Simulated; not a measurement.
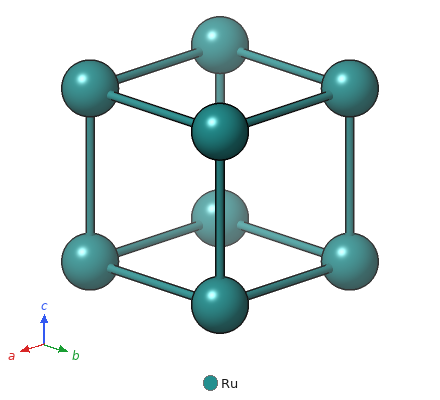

Ru (Pm-3m, No. 221): coordinates from a relaxation with the program, DFT, PBEsol, plane waves (420 eV) with PAW, scalar-relativistic; the starting structure was generated, so it need not be a known form of this composition.

```yaml
crystal:
  lattice:
    - [2.48099, 0.00000, 0.00000]
    - [0.00000, 2.48099, 0.00000]
    - [0.00000, 0.00000, 2.48099]
  atoms:
    - { symbol: Ru, position: [0.00000, 0.00000, 0.00000] }
```

Q: What will a Z-contrast image along [221] show? Simulated incoherent Z contrast: every atom adds Z^1.7 spread by a probe of 0.61 Å full width; channelling and multiple scattering are left out. The probe carries 15 % of its weight in a tail 2.5 times as wide.

A: The columns repeat on a centred rectangular net of 1.17 × 3.51 Å (plane group c2mm). All columns are alike (Ru). The shortest distance between visible columns is 1.17 Å in projection. Along the beam the structure repeats every 7.44 Å (by the cell; the image doesn't show it).

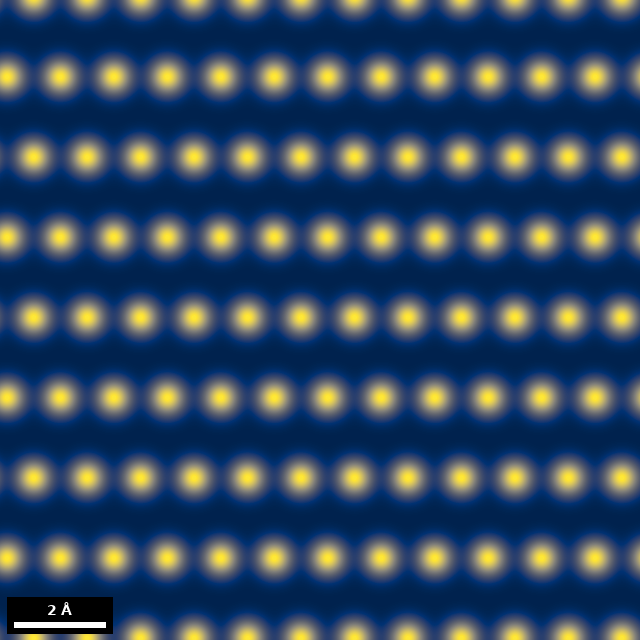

The simulated image.

Timing: the PBEsol relaxation behind this took 3.2 s of wall time on 2 threads of Arm Neoverse V1. The host was shared, and the program was a development build.
